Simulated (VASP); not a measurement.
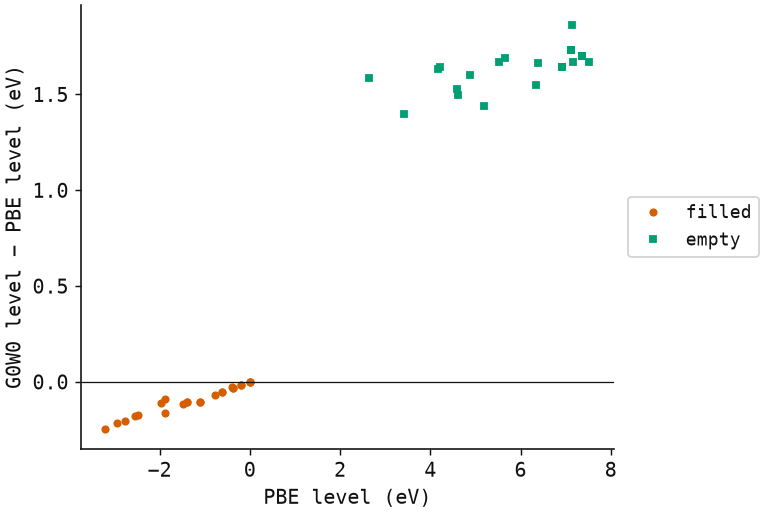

Change of each level from PBE to G0W0 against its PBE energy, both sets counted from their own valence top.

System: zincblende MgSe, space group F-43m (No. 216), 2 atoms in the primitive cell, relaxed with r2SCAN; cubic a = 5.947 Å. Starting point: PBE, VASP PAW GW set, no spin polarisation, no spin-orbit coupling, 4×4×4 k mesh, 400 eV cutoff, Gaussian smearing of 0.01 eV (VASP 6.6.1). Many-body step: G0W0 with empty bands 156, screening cutoff 120 eV and frequency points 64.

> By how much does the gap open?

Over the k points that were corrected, the smallest gap goes from 2.63 eV in PBE (direct at Γ) to 4.22 eV in G0W0 (direct at Γ), a change of +1.59 eV (+60 %).

> What are the quasiparticle weights at the band edges?

The quasiparticle weight (renormalisation factor) lies between 0.76 and 0.81 for the top filled and first empty levels.

> Is the correction a rigid shift of the empty levels?

Counted from the valence top, the lowest empty level moves by +1.59 eV at Γ, +1.39 eV at X and +1.64 eV at L; over the 8 points that were corrected the shifts run from +1.39 to +1.67 eV: a spread of 0.28 eV on a mean of 1.55 eV, so one scissor shift describes this level only roughly. The top filled level also moves against the valence top, by −0.11 eV at W.

```
k point  PBE direct gap (eV)  G0W0 direct gap (eV)
      Γ                 2.63                  4.22
      X                 4.53                  6.03
      L                 4.58                  6.26
```

The k mesh is coarse (spacing up to 0.46 Å⁻¹), so the values aren't converged. Spin-orbit coupling is left out, which matters for Se. The usual form of MgSe is rocksalt. Bands, cutoffs and mesh are finite, so these values aren't at the basis limit.
